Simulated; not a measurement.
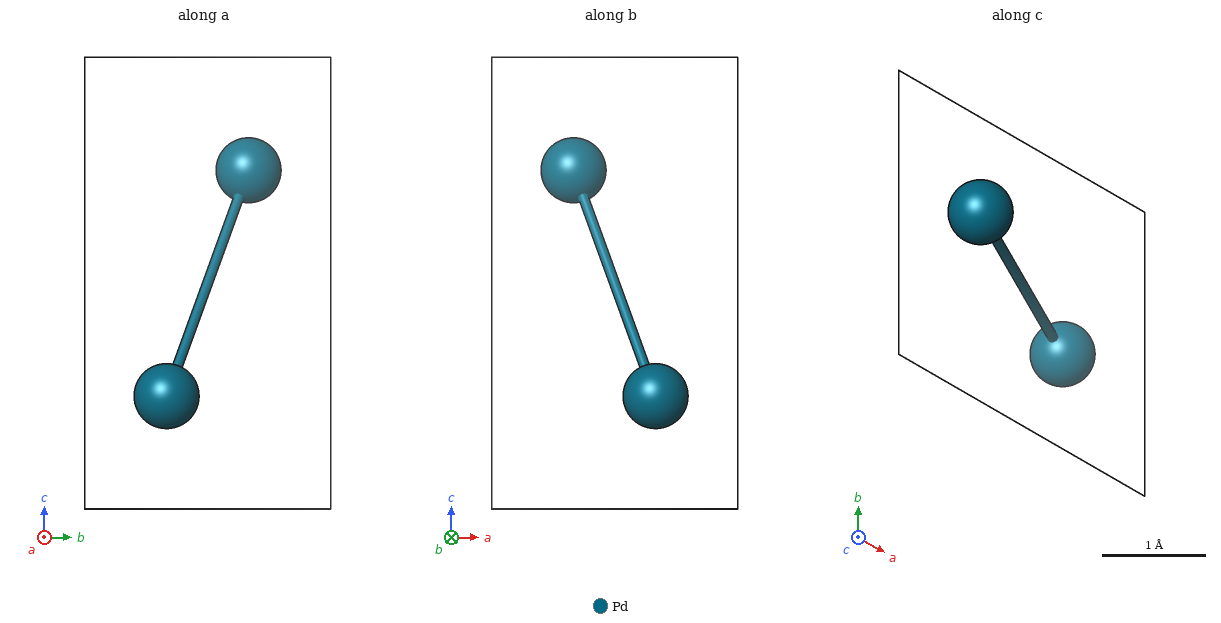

Structure drawing (ball-and-stick), viewed along the a axis, along the b axis and along the c axis. The edges of the conventional unit cell are marked.

Lattice parameters: a = 2.7793 Å, b = 2.7793 Å, c = 4.4199 Å, α = 90.000°, β = 90.000°, γ = 120.000°.

### Record the structure as a CIF with its space group and independent sites.

```cif
data_structure
_symmetry_space_group_name_H-M 'P 63/m m c'
_symmetry_Int_Tables_number 194
_cell_length_a 2.7793
_cell_length_b 2.7793
_cell_length_c 4.4199
_cell_angle_alpha 90.000
_cell_angle_beta 90.000
_cell_angle_gamma 120.000
_cell_volume 29.57
loop_
_atom_site_label
_atom_site_type_symbol
_atom_site_symmetry_multiplicity
_atom_site_Wyckoff_symbol
_atom_site_fract_x
_atom_site_fract_y
_atom_site_fract_z
_atom_site_occupancy
Pd1 Pd 2 d 0.3333 0.6667 0.7500 1
```

Note that this is a generated cell, made by putting these elements into a known structure type (the compound may or may not exist in this form), and that it hasn't been relaxed. It went into a calculation with the program.

At this level of theory the cell isn't at rest (compressed, at 8 GPa), so its distances can differ from those at equilibrium, the more so the softer the solid.

The run behind this (2 atoms in its input) took 29 s of wall time on 2 threads (processor not recorded). The program was a development build.
